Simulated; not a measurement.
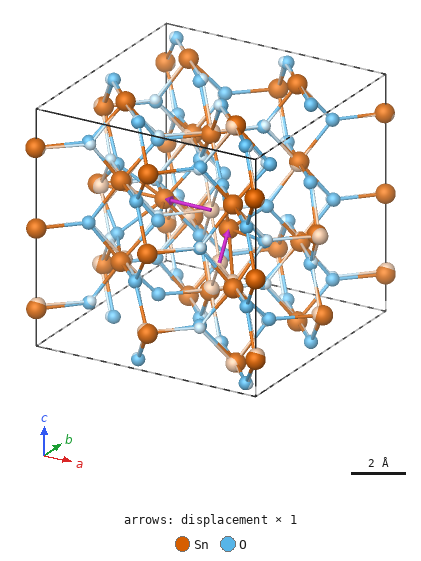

This is a relaxation of a defect cell of composition Sn$_{25}$O$_{47}$ (cell charge +3). The starting structure is drawn faded, the final one solid; purple arrows show the displacements, at their true length.

A ball-and-stick model of the cell of the calculation (origin shifted), seen from a free direction.

Theory: DFT, PBEsol, PAW, plane waves. (plane-wave cutoff 420 eV; k-point mesh 1 × 1 × 1; mesh shifted by (0.25, 0.25, 0.25); collinear spin; atoms relaxed in a fixed cell; force threshold 0.03 eV/Å; at most 80 steps)

Which element moves most?

Answer. Tin: up to 2.04 Å, against 0.37 Å for oxygen.

What happened in the run?

Answer. The largest move is that of a Sn atom, 2.04 Å along −a. By element the largest moves are Sn 2.04 Å, O 0.37 Å. The cell doesn't change. Near-neighbour distances that change, for instance: O–Sn 4.233 → 2.235 Å, O–Sn 4.264 → 2.290 Å, Sn–Sn 4.789 → 2.926 Å, O–Sn 2.088 → 3.877 Å. New near contacts form, among them: O–Sn (2.94 → 2.01 Å), O–Sn (3.21 → 2.03 Å), O–Sn (3.60 → 2.02 Å), O–Sn (4.23 → 2.23 Å). Near contacts open, among them: O–Sn (2.05 → 3.59 Å), O–Sn (2.09 → 3.88 Å). Among the angles between lasting bonds that change: Sn–O–Sn 128.4° → 94.2°, Sn–O–Sn 129.6° → 95.5°, Sn–O–Sn 129.2° → 97.4°. After 22 geometry steps the energy has fallen by 19.020 eV per cell of the calculation. The largest force component goes from 18 to 0.026 eV/Å. The program noted that the starting moments weren't kept.

Limits of the set-up: the cell is charged, on a uniform background, and energies carry no finite-size correction.

The PBEsol relaxation behind this (72 atoms in its input) took 20 s (wall time) on one NVIDIA GB200 GPU, with 8 threads of Arm Neoverse V2. Command: `dft run in.yaml --threads 8 --pin off --max-ram 118750MiB --runs-dir r --events-out ev --progress --plain --backend cuda --devices 0, --max-vram 170GiB`. The host was shared with other jobs. The program was a development build.
